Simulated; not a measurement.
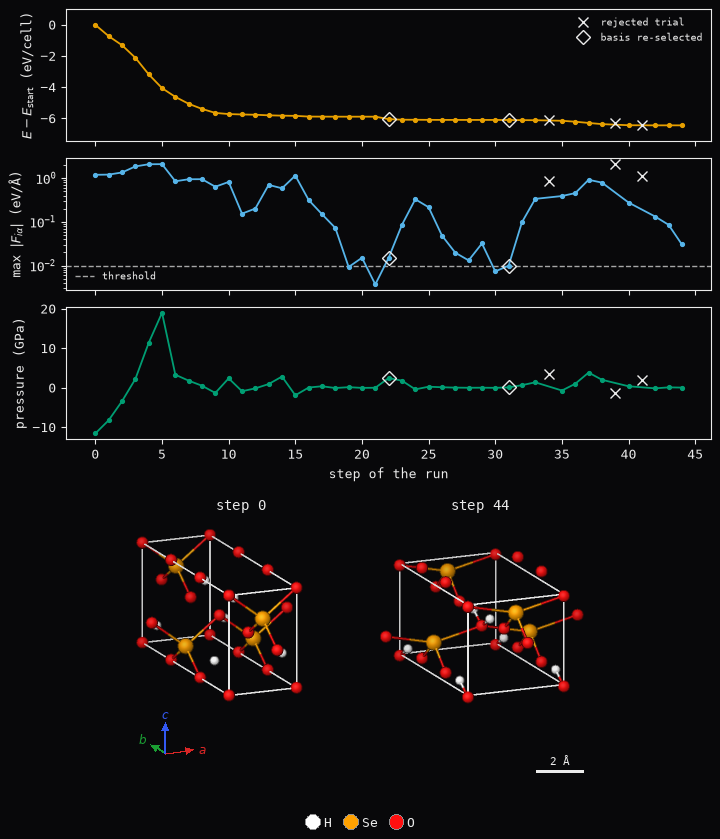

First and last geometry of a relaxation of a crystal of H₂SeO₃ (built on the Cu2GeS3-44 type type), with the history of the run. A ball-and-stick model of the conventional cell (2 times the calculation's cell), seen slightly off an axis. Lengths and directions refer to the drawn axes.

The calculation used DFT, PBEsol, plane waves, PAW. Settings: plane-wave cutoff 420 eV; k-point mesh 8 × 8 × 8; occupations fermi dirac; smearing width 0.03 eV; no spin polarisation; cell and atoms relaxed; force threshold 0.01 eV/Å; at most 120 steps.

Did the run converge, and what did it change?

The run was cut off at its time limit before the relaxation converged, so the last structure is only a point on the way. The energy falls by 6.445 eV per cell of the calculation in 39 accepted moves (44 points after the start). The largest force component goes from 1.2 to 0.03 eV/Å. Pressure: −11.56 GPa at the start and 0.05 GPa at the end. The line search rejected the trial steps at points 34, 39, 41 of the run, counted from 0. At 2 points the geometry stayed and the basis and grid were re-selected for the new cell (energy shift of 0.155 eV per cell of the calculation at most each time). The largest moves relative to the cell, 0.70 Å, are those of H atoms. Largest moves by element: H 0.70 Å, Se 0.51 Å, O 0.39 Å. Cell: a 3.171 → 4.495 Å (+41.8 %), b 9.404 → 7.408 Å (−21.2 %), c 4.462 → 4.035 Å (−9.6 %). Volume +1.0 %. Among the contacts that change: Se–Se 3.171 → 4.495 Å, H–O 1.948 → 1.030 Å, O–Se 1.995 → 2.304 Å, O–Se 1.871 → 1.644 Å. New near contacts form: H–O (1.95 → 1.03 Å). Among the angles between lasting bonds that change: Se–O–Se 105.2° → 154.6°, O–Se–O 105.2° → 154.6°, O–Se–O 115.0° → 103.0°. The space group stays Imm2 (No. 44). The run took 9.2 min on 2 threads of Intel(R) Xeon(R) Processor @ 2.50GHz (Skylake/Cascade Lake), on a shared host, peak memory 0.5 GiB.
